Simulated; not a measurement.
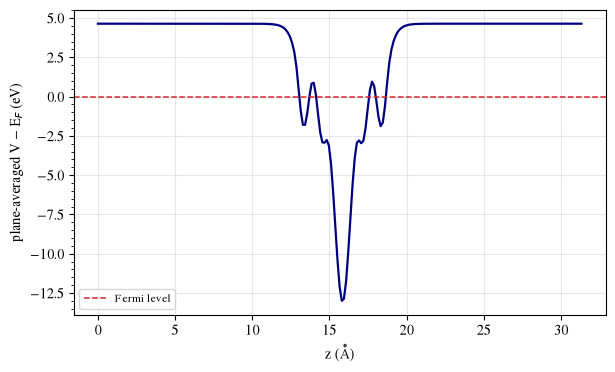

The picture shows: CuTe. Plane average of the electrostatic potential (local pseudopotential plus Hartree) felt by an electron across the slab.

A structure generated by program, which may or may not match a known phase; computed without spin polarisation.

Method: DFT PBE, scalar-relativistic, plane waves, PAW.

Question: How far below the vacuum level is the Fermi level?

Answer: The potential is flat in the vacuum, 4.64 eV above the Fermi level; this is the work function, the same on both faces.

Question: How thick is the slab, and how wide the vacuum?

Answer: The outermost nuclei are 3.8 Å apart, in 4 atomic planes; the empty part of the cell is 27.6 Å wide.

Run time: the PBE single point behind this (4 atoms in its input) took 4.6 min on one thread of Arm Neoverse V2, with a peak memory of 1.3 GiB. The host was shared, and the program was a development build.
